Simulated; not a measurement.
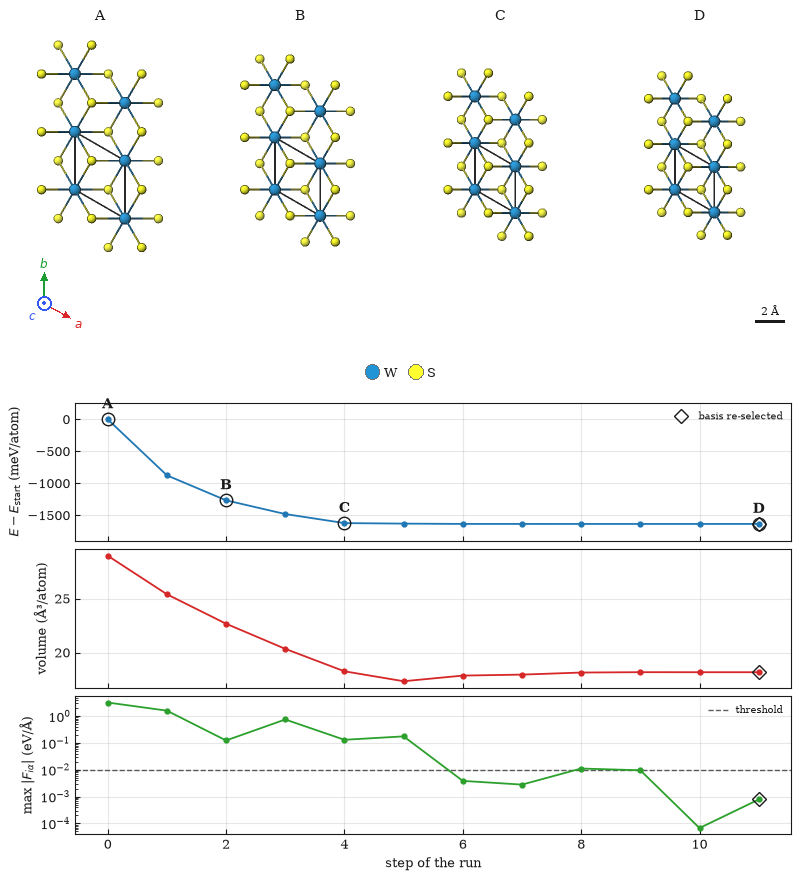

Frames of a relaxation of crystalline WS₂ (built on the 1T (CdI2) bulk type), marked on the history of the run. The picture is a ball-and-stick view of the cell of the calculation, repeated 1 × 2 × 1 with one cell outlined, seen along the c axis.

Computed with an electronic-structure code, DFT, PBEsol, plane waves, PAW.

Input
```yaml
crystal:
  lattice:
    - [4.02671388, 0.0, 0.0]
    - [-2.01335694, 3.4872365139, 0.0]
    - [0.0, 0.0, 6.189913956]
  atoms:
    - { symbol: W, position: [0.0, 0.0, 0.0] }
    - { symbol: S, position: [0.3333333333, 0.6666666667, 0.2643343655] }
    - { symbol: S, position: [0.6666666667, 0.3333333333, 0.7356656345] }
kpoints:
  mp_grid: { grid: [6, 6, 4] }
hamiltonian:
  xc: pbesol
scf:
  occupations: { method: fermi_dirac, width: 0.03 }
relax:
  f_tol: 0.01
  cell: {}
  max_steps: 120
```

Command:
```bash
dft run input.yaml --threads 2 --pin off --max-ram 2211MiB --backend cpu --events-out ev --progress --plain --runs-dir out
```

Question: Describe the path.

Answer: The largest moves relative to the cell, 0.087 Å, are those of S2 and S3. S3 goes along +c. W stays in place. Cell: a = b 4.027 → 3.167 Å (−21.3 %), c 6.190 → 6.280 Å (+1.5 %). Volume −37.2 %. Some distances before and after: W1–W1 4.027 → 3.167 Å, W1–S2 2.843 → 2.412 Å. Among the angles between lasting bonds that change: W1–S2–W1 90.2° → 82.1°, S2–W1–S3 89.8° → 97.9°, S2–W1–S2 90.2° → 82.1°. The space group stays P-3m1 (No. 164). The energy falls by 1634 meV per atom in 10 accepted moves (11 points after the start). Largest force component: 3.3 eV/Å at the start, 0.00078 eV/Å at the end. The pressure goes from −25.75 to 0.00 GPa. The SCF was repeated once at an unchanged geometry on a basis and grid sized afresh for the cell, which shifted the energy by 0.5 meV per atom at most. The run took 10 s on 2 threads of Arm Neoverse V2, on a shared host, peak memory 0.36 GiB. From step 0 to 2: S atoms move most (0.24 Å), volume −21.7 %, energy −1265 meV per atom. From step 2 to 4: S atoms move most (0.19 Å), volume −19.4 %, energy −356 meV per atom. From step 4 to 11: S atoms move most (0.02 Å), volume −0.5 %, energy −12.8 meV per atom.

Limits of the set-up: layers or molecules are held without a dispersion correction, so any spacing between them is unreliable.
